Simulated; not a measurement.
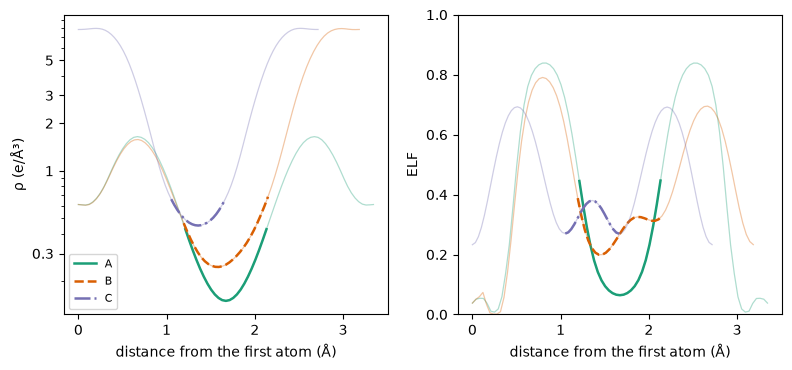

The picture shows: ThOs2. Valence electron density and ELF along straight lines between neighbouring atoms. Thin, pale parts lie inside the atomic spheres.

Space group Cm; started from the MgCu2 prototype; changed on purpose from its base cell (atom 3 (Os) moved 0.02 A along x); computed without spin polarisation.

The calculation used DFT PBE, scalar-relativistic, plane waves, PAW.

In a PAW calculation such maps are meaningful between the atoms, not at the nuclei.

Which curve belongs to which contact (Os–Os, Th–Os and Th–Th)? The first atom named is at distance zero.

Curve A: Th–Th (3.34 Å): the density is about 0.15 e/Å³ at the midpoint; the ELF is about 0.05 at the midpoint; no localised pair shows between them. Curve B: Th–Os (3.18 Å): the density is about 0.25 e/Å³ at the midpoint; the ELF is about 0.25 at the midpoint: no localised pair shows between them. Curve C: Os–Os (2.72 Å): ρ at the midpoint is about 0.45 e/Å³; the ELF is about 0.40 at the midpoint.

Run time: the PBE single point behind this (6 atoms in its input) needed 35 s of wall time on 4 threads of Arm Neoverse V1, with a peak memory of 0.91 GiB. The host was shared, so the time is rough. The program was a development build.
